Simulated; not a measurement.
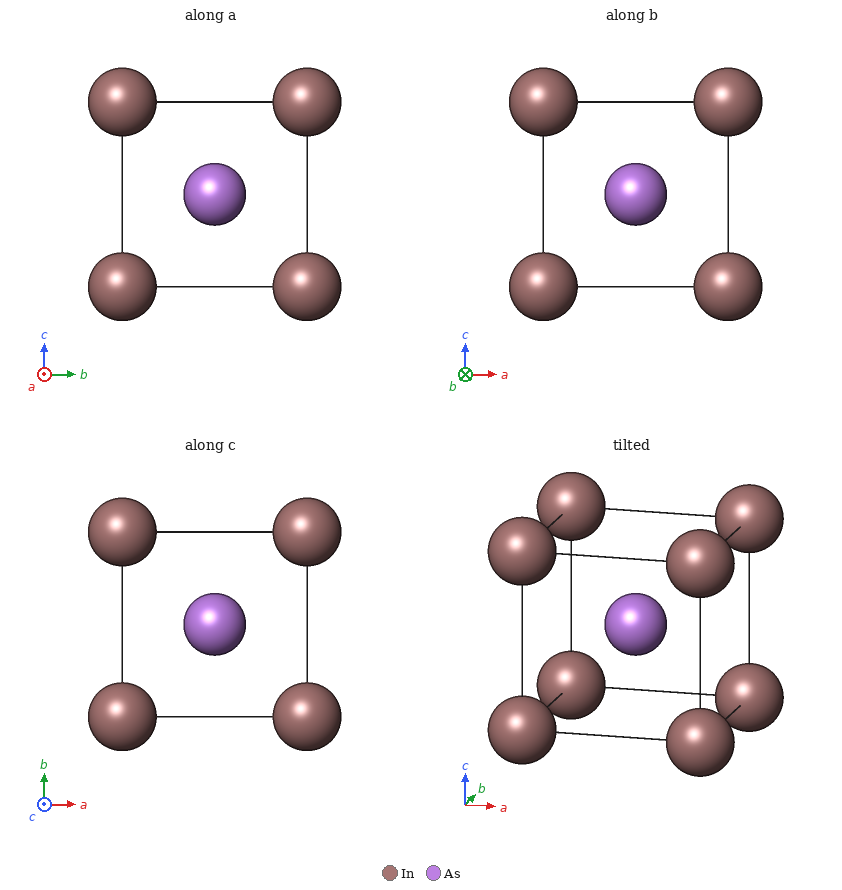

The crystal in a spheres-only representation, seen along the a axis, along the b axis, along the c axis and slightly off an axis. The wireframe shows the conventional unit cell.

Lattice parameters: a = 3.532 Å, b = 3.532 Å, c = 3.532 Å, α = 90.00°, β = 90.00°, γ = 90.00°. Put a along x and b in the xy plane.

> Set out the cell and atoms as a POSCAR file.

```
In As
1.0
     3.532    0.000    0.000
     0.000    3.532    0.000
     0.000    0.000    3.532
In As
1 1
Direct
  0.0000 0.0000 0.0000
  0.5000 0.5000 0.5000
```

The structure comes from a structure type filled with these elements by a generator (whether the compound takes this form wasn't checked). Earlier steps of the study may have refined or changed the cell and positions. The program was used for an electronic-structure calculation on it.

Run time: the LDA single point behind this (2 atoms in its input) took 8.3 s of wall time on one thread (processor not recorded). The program was a development build.
